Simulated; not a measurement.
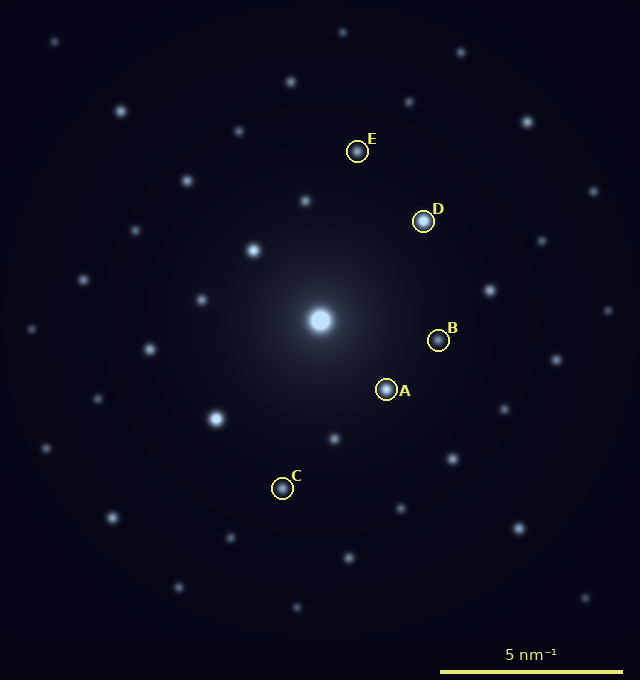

Kinematic zone-axis pattern, calculated for 200 keV electrons with B = 1 Å². The zone axis points towards the electron source and the pattern is seen from the source side.

ZrP, space group P6_3/mmc (No. 194), a = 4.369 Å, c = 5.073 Å (hexagonal axes). Structure: coordinates from a relaxation at fixed volume with the program, DFT PBEsol, scalar-relativistic, plane waves, PAW; the starting structure was generated, so it need not be a known form of this composition.

```tsv
atom	site	symmetry	x	y	z
Zr	2c	-6m2	0.6667	0.3333	0.7500
P	2d	-6m2	0.6667	0.3333	0.2500
```

Spot A is indexed 0 -1 0 and spot B 0 -1 -1.

Index the other marked spots.

C = 3A − 2B = 0 -1 2 (d = 2.107 Å). D = −2A + 2B = 0 0 -2 (d = 2.537 Å). E = −3A + 2B = 0 1 -2 (d = 2.107 Å).

Which zone axis is this?

The cross product of A and B is parallel to [100]; every spot obeys hu + kv + lw = 0.

What are the spacings of A and B and the angle between them?

d(A) = 3.784 Å, d(B) = 3.033 Å, and the angle is 36.7°.

Run time: the PBEsol fixed-volume relaxation behind this (4 atoms in its input) took 52 s on 4 threads (processor not recorded). The command was `dft run input.yaml --threads 4 --pin off --max-ram 4096MiB --backend cpu --events-out ev --progress --plain --runs-dir out`. The program was a development build.
